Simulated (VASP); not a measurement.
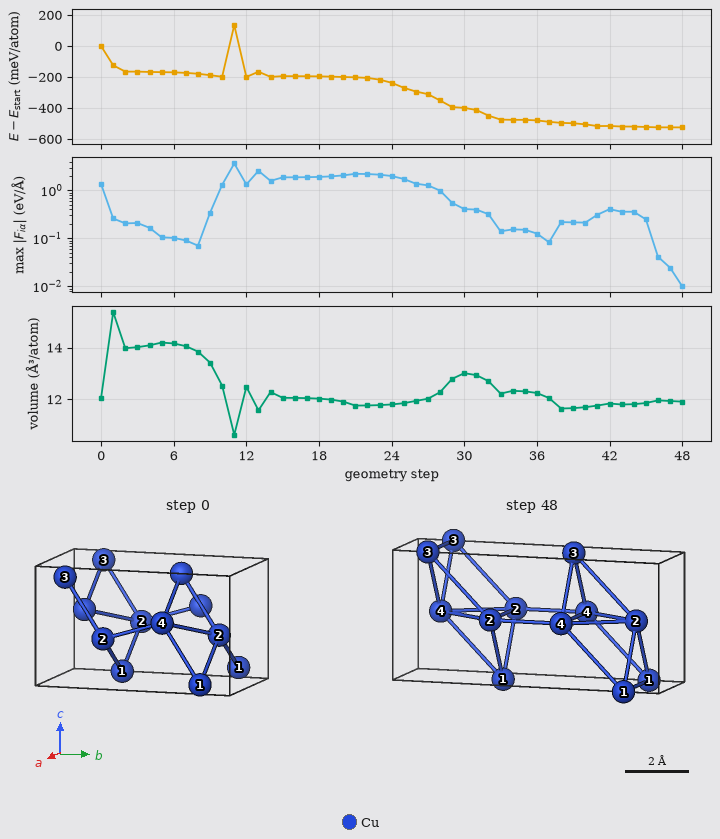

First and last geometry of a relaxation of a crystal of Cu (a generated structure, set up in Cmce), with the history of the run. A ball-and-stick model of the conventional cell (2 times the calculation's cell), seen slightly off an axis. Lengths and directions refer to the drawn axes.

The run lets cell and atoms move.

Method: Kohn-Sham DFT of a periodic cell, PBEsol, VASP PAW PBE potentials, recommended (VASP).

The input:
```
ALGO     = Normal         # electronic algorithm
EDIFF    = 1E-7           # SCF threshold, eV
EDIFFG   = -0.04          # ionic threshold
ENCUT    = 600            # plane-wave cutoff, eV
GGA      = PS             # functional
IBRION   = 2              # ionic algorithm
ISIF     = 3              # what is computed and relaxed
ISMEAR   = 0              # smearing method
LASPH    = True           # aspherical terms in the spheres
LCHARG   = False          # write CHGCAR
LREAL    = False          # projectors in reciprocal space
LWAVE    = False          # write WAVECAR
NELM     = 100            # most SCF steps
NSW      = 90             # ionic steps
PREC     = Accurate       # precision mode
SIGMA    = 0.1            # smearing width, eV
```

Launched with:
```bash
cat potpaw_PBE.64/Cu/POTCAR > POTCAR
mpirun -np 1 vasp_std > vasp.out
```

Did the run converge, and what did it change?

Answer. It converged. The largest moves relative to the cell, 0.37 Å, are those of Cu1, Cu2, Cu3 and Cu4. Cu2 goes roughly along [0 1 3]. The drawn cell changes as follows: a 3.845 → 2.549 Å (−33.7 %), b 6.517 → 8.942 Å (+37.2 %), c 3.850 → 4.181 Å (+8.6 %); the volume changes by −1.2 %. Among the contacts that change: Cu1–Cu1 3.845 → 2.549 Å, Cu1–Cu2 3.177 → 2.449 Å, Cu1–Cu4 2.307 → 2.961 Å, Cu1–Cu3 2.077 → 2.374 Å. New near contacts form: Cu1–Cu2 (3.18 → 2.45 Å), Cu3–Cu4 (3.18 → 2.45 Å). The space group (tolerance 0.01 Å) goes from Cmce (No. 64) to Fmmm (No. 69). Over 48 geometry steps the energy falls by 525 meV per atom. The largest force component goes from 1.4 to 0.01 eV/Å. The pressure goes from 23.42 to 0.13 GPa. At step 11 the optimiser overshot: the energy rose above the start, and later steps came back.

Limits of the set-up: the k-point mesh may be coarse for a cell with partly filled bands.

The PBEsol cell relaxation behind this (4 atoms in its input) took 21 min on one MPI rank of Intel Xeon Platinum 8488C (Sapphire Rapids). The host was shared with other jobs, which can slow a run.
